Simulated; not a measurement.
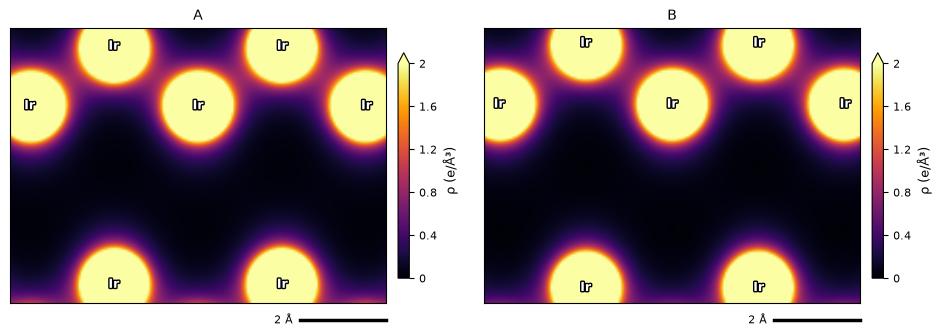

Ir. The valence electron density of two cells that differ in size, on the (101̄) plane of each (indices in the axes of the calculation cell), at one length scale and on one colour scale; one has 20.7 and the other 22.5 Å³ an atom.

Level of theory: DFT, PBE, plane waves (420 eV) with PAW, scalar-relativistic.

The larger cell:

```cif
data_structure
_symmetry_space_group_name_H-M 'P 1'
_symmetry_Int_Tables_number 1
_cell_length_a 3.9905
_cell_length_b 3.9905
_cell_length_c 3.9905
_cell_angle_alpha 60.000
_cell_angle_beta 60.000
_cell_angle_gamma 60.000
_cell_volume 44.93
loop_
_atom_site_label
_atom_site_type_symbol
_atom_site_fract_x
_atom_site_fract_y
_atom_site_fract_z
_atom_site_occupancy
Ir1 Ir 0.12500 0.12500 0.12500 1
Ir2 Ir 0.87500 0.87500 0.87500 1
```

The smaller cell: a = 3.885 Å, b = 3.885 Å, c = 3.885 Å, α = 60.00°, β = 60.00°, γ = 60.00°.

**Which is the denser cell? Describe the effect of the change.**

Panel A is the smaller cell, by 8 % in volume. From the larger cell to the smaller, Ir–Ir goes from 2.44 to 2.38 Å, and the density at its midpoint from 0.76 to 0.86 e/Å³; the pressure goes from −7 to 8 GPa.

Timing: two timed runs behind this (PBE equation of state; inputs of 2 atoms) took 5 s of wall time each, on one thread of Intel Xeon Platinum 8259CL (Skylake/Cascade Lake). Launch command: `dft run input.yaml --threads 1 --pin off --max-ram 3584MiB --backend cpu --events-out ev --progress --plain --runs-dir out`. The hosts were shared with other jobs. The program was a development build.
